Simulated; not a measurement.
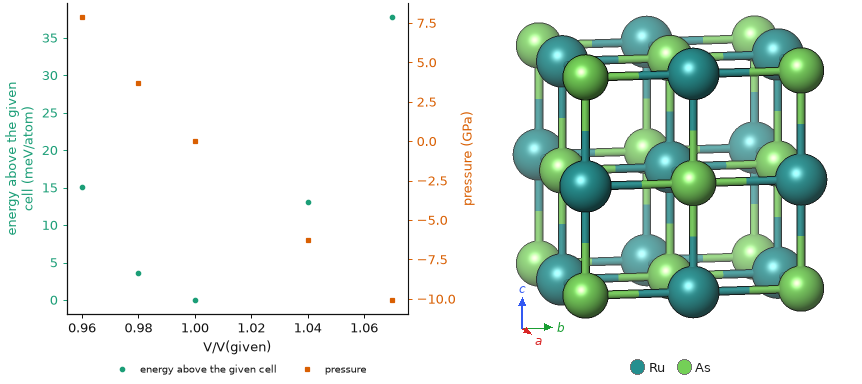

The plot gives the computed energy above the given cell and pressure against V/V(given) for AsRu, space group Fm-3m (No. 225) (cell built by us, not taken from a database). The conventional cell is drawn beside the plot.

Cell as given: a = 3.565 Å, b = 3.565 Å, c = 3.565 Å, α = 60.00°, β = 60.00°, γ = 60.00°; 2 atoms.

Computed with an electronic-structure code: plane-wave density functional theory, PAW datasets, Gaussian smearing 0.05 eV: equation of state, the given cell scaled in volume with shape and atoms relaxed at each volume (as far as symmetry leaves them free); third-order Birch-Murnaghan fit. Level: r2SCAN, no spin polarisation.

PAW set soft_2; wave cutoff 500 eV; k mesh 12×12×12.

V(given) is 16.02 Å³/atom.

The point at V/V(given) 1.02 is left out of the plot. What does the calculation give there?

```csv
V/V(given),energy above the given cell (meV/atom),pressure (GPa)
1.02,3.40,-3.3
```

Caveats: a displaced or strained cell of this compound lies below its relaxed cell.

Timing: 6 of the runs behind this (r2SCAN single point; inputs of 2 atoms) needed 2.7 to 17 s of wall time each (median 3.1 s), on 2 threads of Arm Neoverse V2. The hosts were shared, so the times are rough. The program was a development build.
